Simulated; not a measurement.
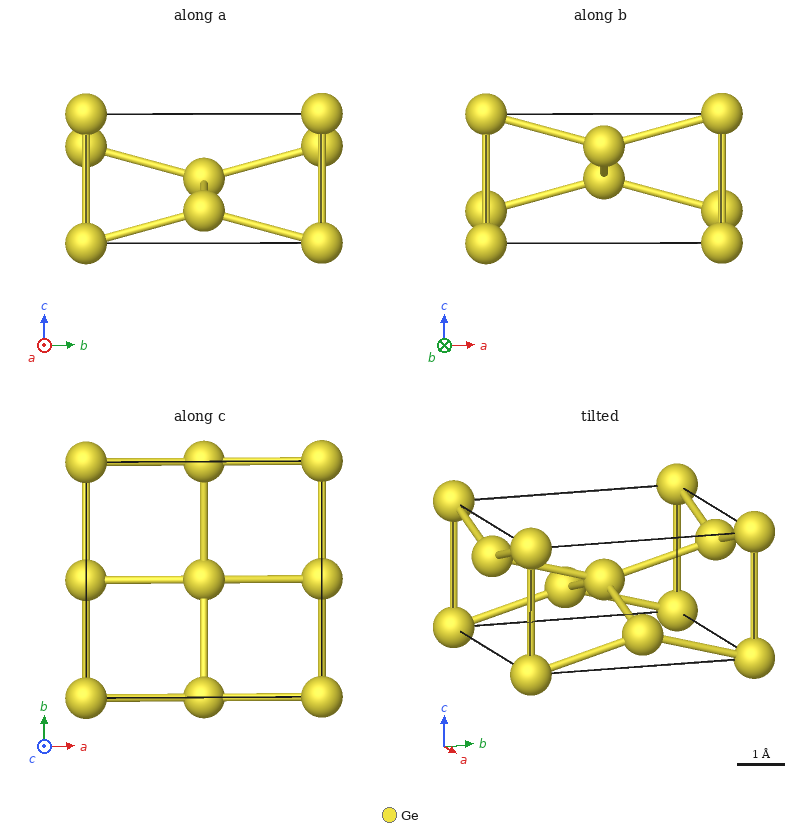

Ball-and-stick model, viewed along the a axis, along the b axis, along the c axis and slightly off an axis. The parallelepiped is the drawn cell (a repeat of the simulation cell).

Lattice parameters: a = 5.1166 Å, b = 5.1166 Å, c = 2.8039 Å, α = 89.861°, β = 89.861°, γ = 89.675°.

> Set out the cell and atoms as a CIF in P1 with every atom of the cell.

```cif
data_structure
_symmetry_space_group_name_H-M 'P 1'
_symmetry_Int_Tables_number 1
_cell_length_a 5.1166
_cell_length_b 5.1166
_cell_length_c 2.8039
_cell_angle_alpha 89.861
_cell_angle_beta 89.861
_cell_angle_gamma 89.675
_cell_volume 73.40
loop_
_atom_site_label
_atom_site_type_symbol
_atom_site_fract_x
_atom_site_fract_y
_atom_site_fract_z
_atom_site_occupancy
Ge1 Ge 0.0000 0.9999 0.0001 1
Ge2 Ge 0.4999 0.0000 0.7501 1
Ge3 Ge 0.5000 0.4999 0.5001 1
Ge4 Ge 0.9999 0.5000 0.2501 1
```

The cell started as a structure type filled with this element by a generator (whether the element takes this form wasn't checked). It is drawn as it came out of a relaxation with DFT, PBEsol, plane waves (420 eV) with PAW, scalar-relativistic.

Cost: the PBEsol relaxation behind this (2 atoms in its input) took 39 s (wall time) on 2 threads (processor not recorded). The program was a development build.
